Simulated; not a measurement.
## BAs: Wannier-function calculation

BAs (2 atoms in the cell), computed with maximally localised Wannier functions of r2SCAN bands, plane waves, PAW, no spin polarisation.

The structure was built on a prototype by a generator. The geometry comes from this level: r2SCAN. It belongs to a series of runs on one base structure; here: anion p.

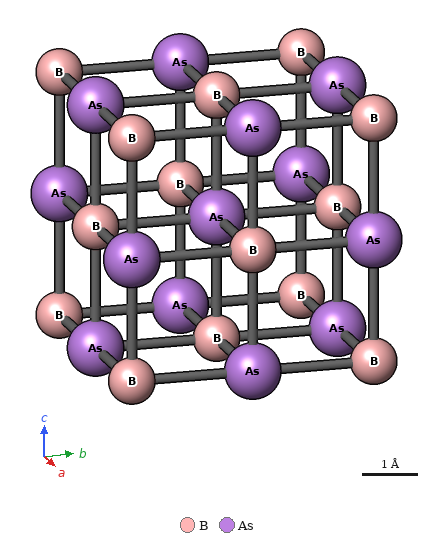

**Figure 1.** The structure as given in the input (ball-and-stick view of the cell 4 times as large as that of the calculation, set on its symmetry axes, seen slightly off an axis). An atom can appear more than once, as a periodic image.

### Summary

- outcome: converged
- space group (tolerance 0.01 Å): Fm-3m (225)
- electrons treated: 18
- free energy: −5019.2367 eV
- total spread of the Wannier functions: 10.802 Å²
- Fermi energy: 12.733 eV
- band gap: none (metallic)
- hardware: 4 threads of Arm Neoverse V2, 24 GiB of memory available, shared host
- wall time: 1.3 s (CPU time 4.2 s)
- peak memory: 0.32 GiB

### Input file
```yaml
crystal:
  lattice:
    - [0.0, 2.3052873177, 2.3052873177]
    - [2.3052873177, 0.0, 2.3052873177]
    - [2.3052873177, 2.3052873177, 0.0]
  atoms:
    - { symbol: B, position: [0.0, 0.0, 0.0] }
    - { symbol: As, position: [0.5, 0.5, 0.5] }
kpoints:
  mp_grid: { grid: [8, 8, 8] }
  band_path:
    path:
      - [[0.0, 0.0, 0.0], [0.5, 0.0, 0.5], [0.625, 0.25, 0.625]]
      - [[0.375, 0.375, 0.75], [0.0, 0.0, 0.0], [0.5, 0.5, 0.5], [0.5, 0.25, 0.75], [0.5, 0.0, 0.5]]
    npoints: 10
hamiltonian:
  xc: r2scan
scf:
  occupations: { method: fermi_dirac, width: 0.02 }
  n_extra_bands: 6
output:
  forces: false
  stress: false
  eigenvalues: true
  wannier:
    kmesh: [6, 6, 6]
    projections: [{ species: As, l: p, shell: 4 }]
    minimise: true
    write_hr: true
    conv_tol: 1.0e-08
    max_iter: 3000
  write_density: true
  write_potential: true
  elf: true
  volumetric_format: npy
```

### File wannier.win
```
! dft wannier90 interface
! projections by site (counted from 0) and shell: 1 4P
! states of the run's bands (counted from 1): combinations of 6-11
! their least projectability: 0.6435
num_bands = 3
num_wann  = 3
num_iter  = 2000
conv_tol = 1e-8
conv_window = 5
guiding_centres = true
write_hr = true

begin unit_cell_cart
Ang
                      0.0             2.3052873177             2.3052873177
             2.3052873177                      0.0             2.3052873177
             2.3052873177             2.3052873177                      0.0
end unit_cell_cart

begin atoms_frac
B                        0.0                      0.0                      0.0
As                       0.5                      0.5                      0.5
end atoms_frac

mp_grid = 6 6 6
```

Run as:
```bash
dft run input.yaml --threads 4 --pin off --max-ram 3686MiB --backend cpu --events-out ev --progress --plain --runs-dir out
```

### Output
```
scf.n_extra_bands = 6 over 9 filled bands (N_el = 18.0): the run solves 15 bands
Engine: dft, aarch64-unknown-linux-gnu
Pseudopotentials: kind: paw
Pseudopotential: B, paw, valence charge 3, recommended cutoff 500 eV (meta_gga), B.paw
Pseudopotential: As, paw, valence charge 15, recommended cutoff 500 eV (meta_gga), As.paw
Functional definition: r2SCAN
  parameter k0 = 0.174
  parameter k1 = 0.065
  parameter a1 = 4.9479
  exchange = r2scan_x(k0 = k0, k1 = k1, a1 = a1)
  correlation = r2scan_c
Crystal: 2 atoms, lattice volume = 24.502 Å³
Basis set: ecut = 500 eV, 609 PW (Γ), exchange–correlation on 96×96×96 points (64 copies of the dense FFT grid, shifted against one another)
Bands: 15, of which v1, the nominal top of the filled ones, is band 9 counted from 1 (8 counted from 0)
Symmetry: 48 space group operations
Space group: Fm-3m (ITA 225), of the structure as read, at distance tolerance 2.9e-5 Å
k-points: 29 of 512
Non-local potential: B, projectors of the file, l = 0: 2, l = 1: 2, l = 2: 1
Non-local potential: As, projectors of the file, l = 0: 2, l = 1: 2, l = 2: 3, l = 3: 1
PAW form: soft (Blöchl's): semilocal exchange-correlation on the pseudo side does not see the compensation charge
PAW frozen core: B, regenerated for the run's functional (the file was generated under x = pbe(κ = 0.804, μ = 0.2195149727645171), c = pbe(β = 0.06672455060314922))
PAW frozen core: As, regenerated for the run's functional (the file was generated under x = pbe(κ = 0.804, μ = 0.2195149727645171), c = pbe(β = 0.06672455060314922))
PAW one-centre angular grid: B, 302 points (default); XC on 160 Gauss nodes
PAW one-centre angular grid: As, 590 points (default); XC on 160 Gauss nodes
Initial density: superposition of atomic densities (neutral atoms: chi_scale 0, normalization atom), corrected by the library's trained network
Initial wavefunctions: pseudopotential atomic-orbital guess
Functional: x = r2scan, c = r2scan; τ floored in thin density (d = 2e-4 eV/Å³)
SCF iter   1: F=—  HF=-5019.202351 eV  |F-HF|=—  |Δ(HF+E_count)|=         —  Δρ=7.34e-3  dr2=1.93e-2  dr2_τ=4.18e-2  ethr=1.77e-3  ⟨swp⟩=6.0  Hψ=2246  notcnv=0  defer=1
preconditioner: auto → none  [insulator: Δε(μ)=0.202 eV  Ē_g=15.027 eV  σ=0.020 eV  W_gap=0.69  n_scr=8 (ndim 8)  ℏωp=21.2 eV  f_vac=0.000  D(μ)=1.21/eV (n_scr^D=14)  ε∞_Penn≈3.0]
SCF iter   2: F=—  HF=-5019.236481 eV  |F-HF|=—  |Δ(HF+E_count)|=   3.41e-2  Δρ=2.21e-3  dr2=1.09e-3  dr2_τ=2.42e-4  ethr=1.07e-4  ⟨swp⟩=2.1  Hψ=1018  notcnv=0  defer=44
SCF iter   3: F=—  HF=-5019.236490 eV  |F-HF|=—  |Δ(HF+E_count)|=   9.71e-6  Δρ=1.10e-3  dr2=1.28e-4  dr2_τ=3.61e-6  ethr=6.08e-6  ⟨swp⟩=3.0  Hψ=782  notcnv=0  defer=44
SCF iter   4: F=—  HF=-5019.236657 eV  |F-HF|=—  |Δ(HF+E_count)|=   1.66e-4  Δρ=1.97e-4  dr2=8.06e-6  dr2_τ=2.29e-7  ethr=7.14e-7  ⟨swp⟩=2.0  Hψ=637  notcnv=0  defer=44
SCF iter   5: F=—  HF=-5019.236661 eV  |F-HF|=—  |Δ(HF+E_count)|=   4.47e-6  Δρ=4.96e-5  dr2=4.73e-7  dr2_τ=6.69e-9  ethr=4.48e-8  ⟨swp⟩=2.0  Hψ=499  notcnv=0  defer=44
SCF iter   6: F=-5019.236661 eV  HF=-5019.236661 eV  |F-HF|=2.21e-8  |Δ(HF+E_count)|=   2.88e-7  Δρ=1.43e-5  dr2=3.68e-8  dr2_τ=6.67e-10  ethr=5.56e-10  ⟨swp⟩=6.1  Hψ=1557  notcnv=0
SCF 1 converged in 6 iterations: F = -5019.236661 eV  dr2 = 3.68e-8
  greatest PAW one-centre occupation: 0.999 electrons in one spin orbital (limit 2), on the As atom at site 1 (counted from 0), in its partial waves of l = 2
```

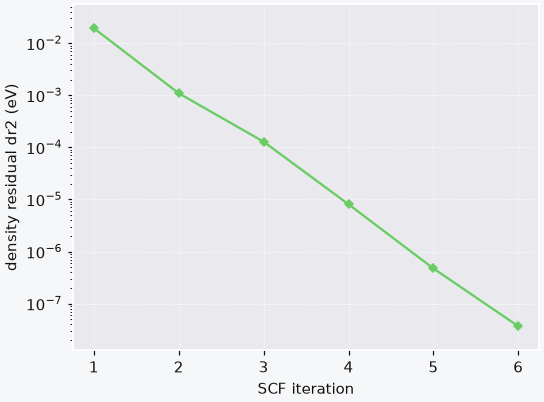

**Figure 2.** Convergence of the self-consistent field: density residual dr2 against the SCF iteration. The residual falls at every step.

```
NSCF: frozen V_eff on 62 k-points
NSCF: frozen V_eff on 19 k-points
the Wannier pass solved 19 of the 216 points of its mesh, and has the states at the others by symmetry: states obtained by the crystal's operations at points that were solved too leave a residual of 2.44e-13 eV (read by the count's bands and the next), within 4.17e-6 eV
NSCF: frozen V_eff on 19 k-points
the Wannier pass solved 19 of the 216 points of its mesh, and has the states at the others by symmetry: states obtained by the crystal's operations at points that were solved too leave a residual of 2.47e-13 eV (read by the count's bands and the next), within 4.17e-6 eV
SCF converged after 6 iterations
Free energy (F): -5019.236661 eV
Harris-Foulkes:  -5019.236661 eV  (|F-HF|=2.21e-8)
Internal energy: -5019.235095 eV  (E = F + TS)
E sigma→0 (E₀):  -5019.235878 eV
Entropy (-TS):   -0.001566 eV (-0.783 meV/atom)
Fermi energy:    12.732682 eV
--- Per-component energies (eV) ---
  E_band       = -190.734240
  E_kinetic    = 147.345332
  E_local      = -1514.338985  (includes V_loc(G=0)·N_el)
  E_nonlocal   = -656.880597
  E_hartree    = 867.475774
  E_xc         = -104.666881
  E_vxc        = -124.588818  (∫ρ·V_xc dr)
  E_paw        = -1928.176693  (= ΣΔE_a)
  E_vpaw       = 216.366133  (= ΣTr[D̂ρ^β])
  E_aug_tail   = -0.000007  (compensation charges beyond the density's cutoff)
  E_vtau       = 6.407097  (kinetic-family band-sum trace: ∫τ·v_τ [+ j·A + Jᵃ·Aᵃ] dr)
  E_ewald      = -1828.517189
  E_core_change = -1.475850  (= ΣΔE_core)
  E_smearing   = -0.001566  (= −TS)
  E_closure    = 0.000000  (closes the sum)
  Σ components = -5019.236661   (vs F -5019.236661, Δ=0.00e0)
--- Band table (eV; the first three rows and the last of 29) ---
  k-point 0: bands = ["-24.0306", "-24.0306", "-24.0252", "-24.0252", "-24.0252", "-3.9214", "12.7616", "12.7616", "12.7616", "16.6310", "20.9960", "20.9960", "20.9960", "22.2332", "22.2332"]
  k-point 1: bands = ["-24.0311", "-24.0311", "-24.0248", "-24.0234", "-24.0234", "-3.6065", "10.7607", "12.7451", "12.7451", "17.4851", "19.5736", "19.5736", "20.5444", "22.3391", "22.9299"]
  k-point 2: bands = ["-24.0333", "-24.0333", "-24.0237", "-24.0183", "-24.0183", "-2.6728", "7.4661", "12.8202", "12.8202", "17.3464", "17.3464", "17.7283", "19.6935", "23.8329", "24.8563"]
  k-point 28: bands = ["-24.0395", "-24.0277", "-24.0190", "-24.0190", "-24.0045", "2.1038", "5.3745", "6.1631", "6.1631", "16.1640", "17.2768", "22.9540", "22.9540", "25.5536", "25.5536"]
Wannier search: line search 1 of at most 3000: gauge-dependent spread (as the search counts it) 1.3006345 Å², largest recent change 1.3e-2 Å² and fall left 5.8e-5 Å² against conv_tol 1.0e-8 Å², 0 stops escaped
```

### File rho_z.tsv
```
# z_ang	rho[e/angstrom^3]
# format = dft-planar-average/11
# lattice	0.000000000	2.305287318	2.305287318
# lattice	2.305287318	0.000000000	2.305287318
# lattice	2.305287318	2.305287318	0.000000000
# sites	2
# site	5	0.000000000	0.000000000	0.000000000
# site	33	2.305287318	2.305287318	2.305287318
0.000000	3.016333e-1
0.135840	3.057326e-1
0.271681	3.167213e-1
0.407521	3.317040e-1
0.543361	3.495335e-1
0.679202	3.758136e-1
0.815042	4.280052e-1
0.950883	5.381998e-1
1.086723	7.454919e-1
1.222563	1.067077e0
1.358404	1.456234e0
1.494244	1.789240e0
1.630084	1.921928e0
1.765925	1.789240e0
1.901765	1.456234e0
2.037605	1.067077e0
2.173446	7.454919e-1
2.309286	5.381998e-1
2.445126	4.280052e-1
2.580967	3.758136e-1
2.716807	3.495335e-1
2.852648	3.317040e-1
2.988488	3.167213e-1
3.124328	3.057326e-1
```

### File v_z.tsv
```
# z_ang	v_es[eV]	v_tot[eV]
# format = dft-planar-average/11
# xc	r2scan
# density_cutoff_ev	2000
# datasets	B=:simpson_from_first_knot:soft:shift=0	As=:simpson_from_first_knot:soft:shift=0
# lattice	0.000000000	2.305287318	2.305287318
# lattice	2.305287318	0.000000000	2.305287318
# lattice	2.305287318	2.305287318	0.000000000
# sites	2
# site	5	0.000000000	0.000000000	0.000000000
# site	33	2.305287318	2.305287318	2.305287318
0.000000	5.471009e0	-5.827686e0
0.135840	5.665951e0	-5.682156e0
0.271681	6.201308e0	-5.291533e0
0.407521	6.851394e0	-4.845982e0
0.543361	7.333299e0	-4.598110e0
0.679202	7.553731e0	-4.629025e0
0.815042	7.614129e0	-4.754311e0
0.950883	7.703194e0	-4.752250e0
1.086723	7.992284e0	-4.550880e0
1.222563	8.499903e0	-4.117558e0
1.358404	9.056167e0	-3.539216e0
1.494244	9.473203e0	-3.082513e0
1.630084	9.628295e0	-2.924258e0
1.765925	9.473203e0	-3.082513e0
1.901765	9.056167e0	-3.539216e0
2.037605	8.499903e0	-4.117558e0
2.173446	7.992284e0	-4.550880e0
2.309286	7.703194e0	-4.752250e0
2.445126	7.614129e0	-4.754311e0
2.580967	7.553731e0	-4.629025e0
2.716807	7.333299e0	-4.598110e0
2.852648	6.851394e0	-4.845982e0
2.988488	6.201308e0	-5.291533e0
3.124328	5.665951e0	-5.682156e0
```

### File wannier.spreads.toml
```
omega_i_ang2 = 9.733223421168994
omega_d_ang2 = 0.000000000011094533949702847
omega_od_ang2 = 1.0683540832741822
omega_total_ang2 = 10.80157750445427
least_projectability = 0.6434643015287768
b_vectors_match_mmn = true
n_iter = 36
converged = true
rejected_fitted_steps = 0

[[wannier]]
r = [2.305287153657045, 2.3052874504567, 2.305287407736505]
spread = 3.6005250651942777

[[wannier]]
r = [2.3052874292936774, 2.3052871897533933, 2.3052873480997427]
spread = 3.6005251317710663

[[wannier]]
r = [2.305287400737744, 2.30528737719346, 2.3052872726562]
spread = 3.6005273074888215

[[curvature_check]]
after_line_search = 8
omega_tilde_before_ang2 = 1.300563175268311
krylov_steps = 30
lowest_ritz_value_ang2 = -0.5869117781466164
residual_ang2 = 9.550028270808992e-10
settled = true
first_negative_step = 3
curvature_along_ang2 = -0.5869117781396369
angle_rad = 0.8328715893874753
omega_tilde_after_ang2 = 1.1834283970262605
outcome = "escaped"

[[curvature_check]]
after_line_search = 36
omega_tilde_before_ang2 = 1.0683540832852767
krylov_steps = 32
lowest_ritz_value_ang2 = 0.107861812471002
residual_ang2 = 9.698876998137565e-10
settled = true
outcome = "no-negative-curvature"
```

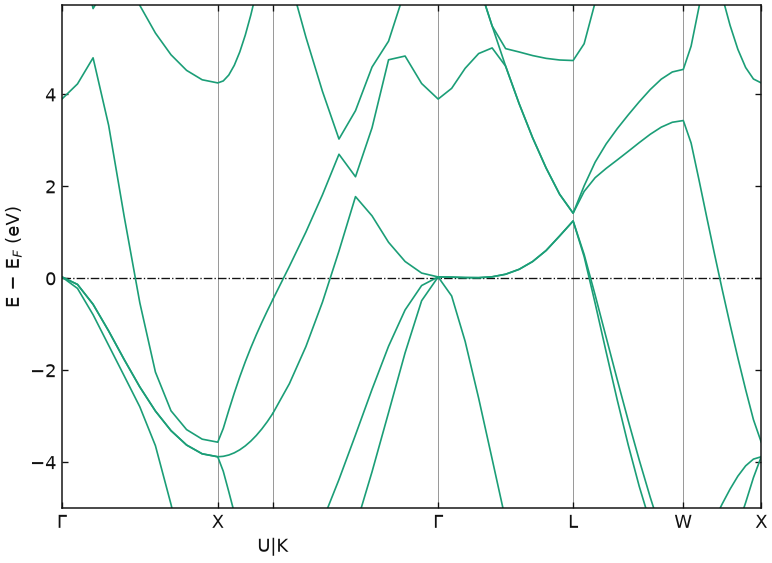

**Figure 3.** Band structure along Γ–X–U|K–Γ–L–W–X, with energies from the Fermi level. Bands cross the Fermi level: a metal at this level of theory.

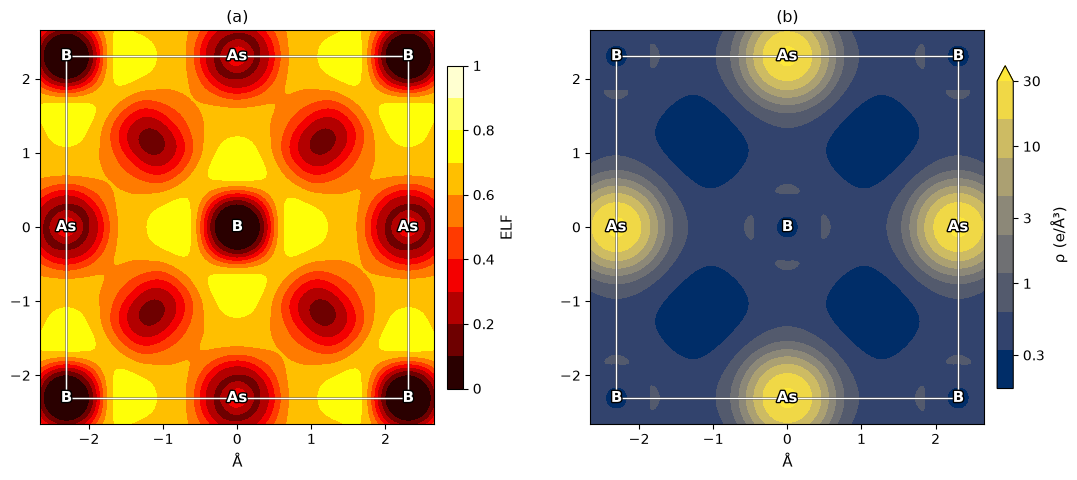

**Figure 4.** (a) ELF; (b) valence pseudo-density on the (100) plane of the conventional cell. The section cuts through B and As sites. Away from the nuclei the density in this plane falls to 0.17 e/Å³ at its lowest. In a PAW calculation such maps are meaningful between the atoms, not at the nuclei.

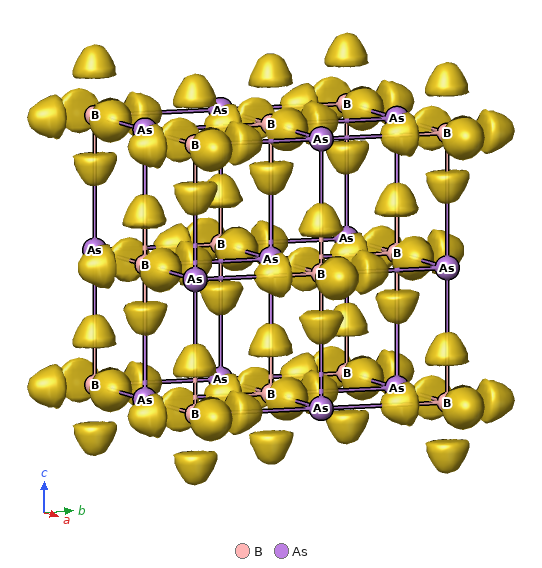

**Figure 5.** Isosurface of the electron localisation function at 0.7 (yellow), seen slightly off an axis. Core shells and regions of very low density are left out. Sticks mark near contacts. The outline is the cell set on symmetry axes. Along the contacts the grid gives the following. B–As (2.31 Å): the ELF peaks at about 0.80 between the atoms, which marks a shared electron pair.
